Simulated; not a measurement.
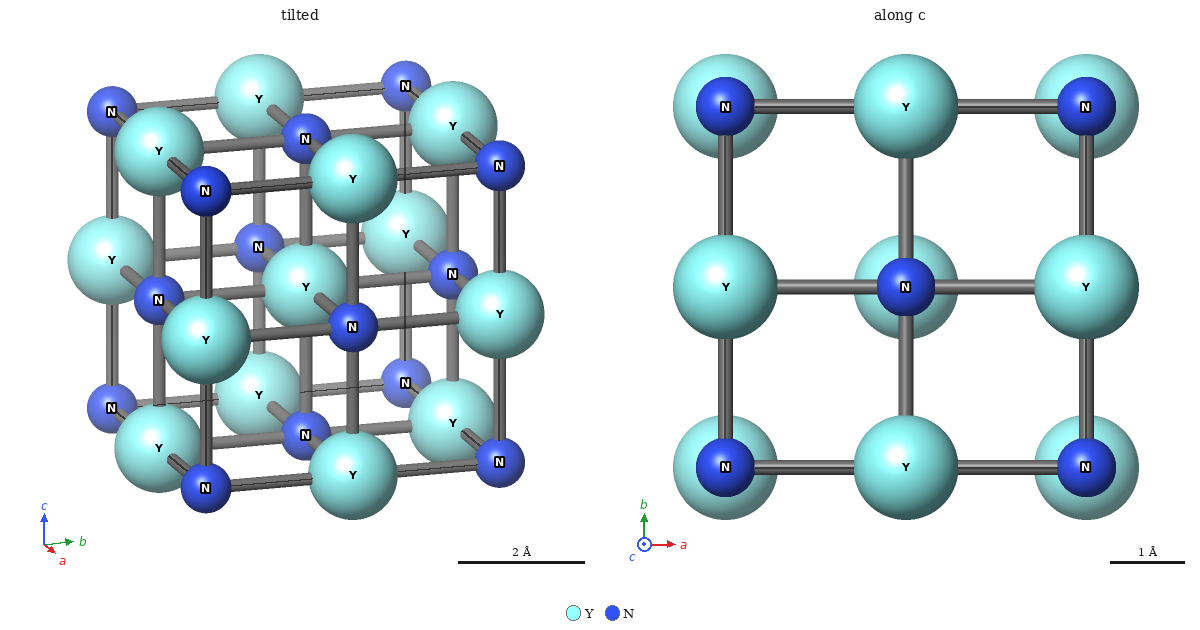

Ball-and-stick drawing of the structure, looking slightly off an axis and along the c axis. The conventional unit cell is outlined; an atom on or near a face, edge or corner is repeated at each equivalent position.

YN, rock salt (NaCl type), space group Fm-3m (No. 225), a = 4.907 Å, b = 4.907 Å, c = 4.907 Å, α = 90.00°, β = 90.00°, γ = 90.00°. Provenance: a structure type known for this compound. Earlier steps of the study, as a rule a relaxation of our own, may have changed the cell and positions, so they can lie some per cent off the listed ones. The program was used for an electronic-structure calculation on it.

This one geometry was computed with an electronic-structure code (DFT, plane waves, PAW) at six levels of theory: LDA, PBE, r2SCAN, PBE with spin-orbit coupling, PBEsol and HSE06.

### Which level gives the highest pressure at this volume, and what does that say about its equilibrium volume?

Highest: PBE (-0.1 GPa) and PBE with spin-orbit coupling (-0.1 GPa), which points to the largest equilibrium volume. Lowest, with the smallest volume: LDA (-8.7 GPa). Levels within 0.5 GPa of each other can't be told apart.

### How does the band gap change with the level of theory?

LDA: a gap of 0.12 eV on the k-mesh; PBEsol: a gap of 0.13 eV on the k-mesh; PBE with spin-orbit coupling: a gap of 0.19 eV on the k-mesh; PBE: a gap of 0.21 eV on the k-mesh; r2SCAN: a gap of 0.59 eV on the k-mesh; HSE06: a gap of 1.11 eV on the k-mesh.

### Collect the results in a table.

| level | cutoff (eV) | k-mesh of the run's cell | gap (eV) | pressure (GPa) |
| --- | --- | --- | --- | --- |
| LDA | 420 | 12×12×12 | 0.12 | -8.7 |
| PBE | 420 | 12×12×12 | 0.21 | -0.1 |
| r2SCAN | 500 | 12×12×12 | 0.59 | -1.1 |
| PBE with spin-orbit coupling | 420 | 12×12×12 | 0.19 | -0.1 |
| PBEsol | 420 | 12×12×12 | 0.13 | -5.0 |
| HSE06 | 420 | 8×8×8 | 1.11 | -2.6 |

Gaps are taken on the k-mesh, the band path or extra points of each run.

Wall-clock times with 2 atoms in the input: PBE single point, 0.89 s; LDA single point, 1.3 s; PBEsol single point, 1.5 s; r2SCAN single point, 4.1 s; PBE single point with spin-orbit coupling, 7.5 s; HSE06 single point, 31 s. They ran on 2 threads of Arm Neoverse V1. Launch command: `dft run input.yaml --threads 2 --pin off --max-ram 2662MiB --backend cpu --events-out ev --progress --plain --runs-dir out`. The times give a sense of scale, and aren't a controlled comparison. The hosts were shared with other jobs. The program was a development build.
